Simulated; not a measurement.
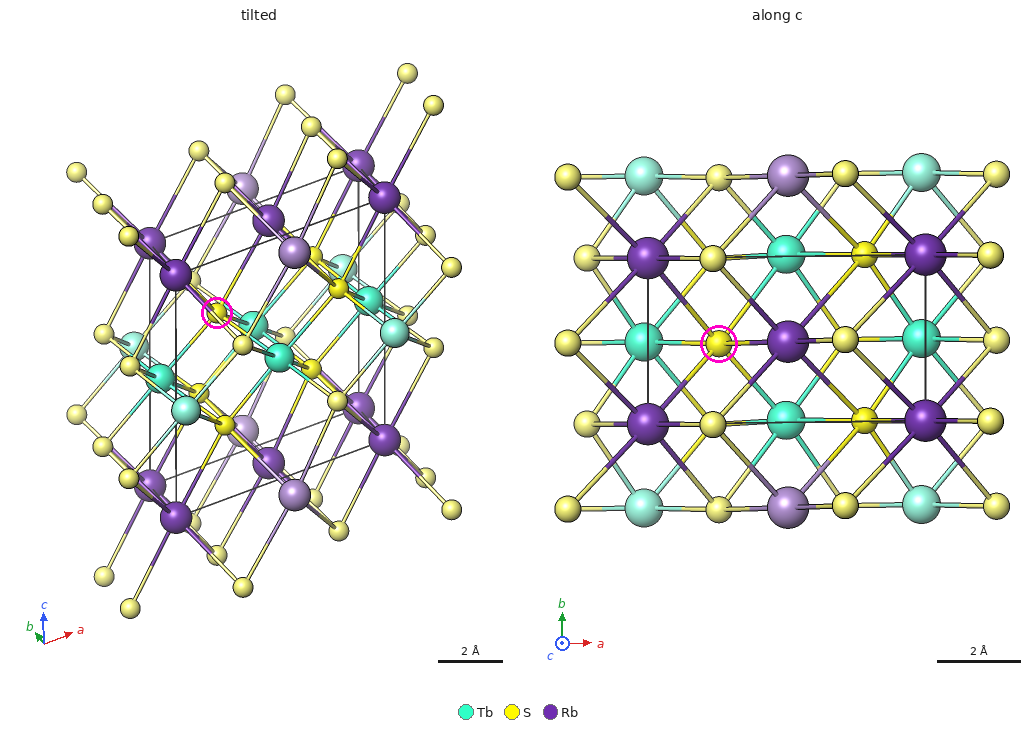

The crystal in a ball-and-stick representation, seen slightly off an axis and along the c axis. The frame is the unit cell; atoms at its boundary are shown with their periodic copies. Neighbours across the faces are drawn wherever a bond reaches them, in fainter colours.

The bonds drawn are Rb–S up to 4.09 Å, S–Tb up to 3.33 Å (cut-off distances).

### Formula?

RbTbS2. The cell holds 2 Rb, 2 Tb, 4 S, counting shared atoms by their share.

### Give the element and the coordination of the marked atom.

It is a sulfur atom, bonded to three Tb and three Rb in a distorted octahedral arrangement (about 2.7 to 2.9 Å to Tb, 3.2 to 3.3 Å to Rb).

### What is the coordination of Tb?

Six S in a distorted octahedral arrangement at about 2.6 to 2.9 Å.

### What lies around Rb?

Six S in a distorted octahedral arrangement at about 3.2 to 3.4 Å.

### Describe the connectivity.

With all bonds counted the structure is a three-dimensional framework. Leaving out the bonds to Rb, what remains is TbS2 layers parallel to (001).

### What is the undistorted parent?

It is a distorted form of a rhombohedral (trigonal R) structure, space group R-3m (No. 166) within 0.45 Å: α-NaFeO₂ type.

Provenance: a known structure type with the cell strained and the atoms shaken on purpose; not relaxed. The program was used for an electronic-structure calculation on it.

Cost: the run behind this (8 atoms in its input) took 3.9 min of wall time on one thread (processor not recorded). The program was a development build.
